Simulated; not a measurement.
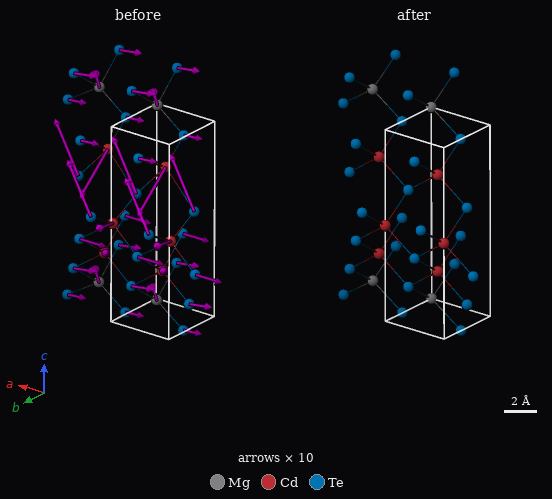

The structure of solid MgCd$_{3}$Te$_{4}$ (a generated structure, set up in P1) (coarse preliminary run) before (left) and after (right) a relaxation, at one scale. The purple arrows give the displacements (the part carried along by the change of the cell is left out), magnified 10 times.

A ball-and-stick model of the cell of the calculation, reduced to other axes, repeated 2 × 1 × 1 with one cell outlined, seen from a free direction. Lengths and directions refer to the drawn axes.

Computed with DFT PBE, scalar-relativistic, plane waves, PAW. Settings: plane-wave cutoff 420 eV; k-point mesh 4 × 4 × 1; occupations gaussian; smearing width 0.1 eV; no spin polarisation; cell and atoms relaxed; force threshold 0.025 eV/Å; at most 60 steps.

> Summarise the run.

Over 4 accepted moves (5 points after the start) the energy falls by 218 meV per atom. The largest force component goes from 2.7 to 0.0063 eV/Å. The pressure goes from 2.03 to −0.01 GPa. The SCF was repeated once at an unchanged geometry on a basis and grid sized afresh for the cell, which shifted the energy by 0.1 meV per atom at most. The atom that moves furthest relative to the cell is a Te atom (0.42 Å along [3 −1 1]). By element the largest moves are Te 0.42 Å, Cd 0.38 Å, Mg 0.33 Å. The volume changes by −1.1 %, with a 4.673 → 4.692 Å (+0.4 %), b 4.674 → 4.685 Å (+0.2 %), c 13.274 → 13.039 Å (−1.8 %), α 90.5° → 90.0°, β 90.2° → 90.0°, γ 91.3° → 90.0°. Among the contacts that change: Cd–Te 3.454 → 2.864 Å, Cd–Te 2.477 → 2.865 Å, Mg–Te 3.142 → 2.822 Å, Mg–Te 2.564 → 2.821 Å. Among the angles between lasting bonds that change: Cd–Te–Cd 91.4° → 109.9°, Te–Cd–Te 91.4° → 109.9°, Cd–Te–Cd 127.9° → 109.4°. Within 0.06 Å the space group is P1 at the start and P-4m2 at the end; at a tighter tolerance it can be lower.

Cost: the PBE cell relaxation behind this (8 atoms in its input) took 1.9 min on one thread of Intel Xeon Platinum 8375C (Ice Lake), with a peak memory of 0.63 GiB. Command: `dft run input.yaml --threads 1 --pin off --max-ram 2560MiB --backend cpu --events-out ev --progress --plain --runs-dir out`. The host was shared with other jobs. The program was a development build.
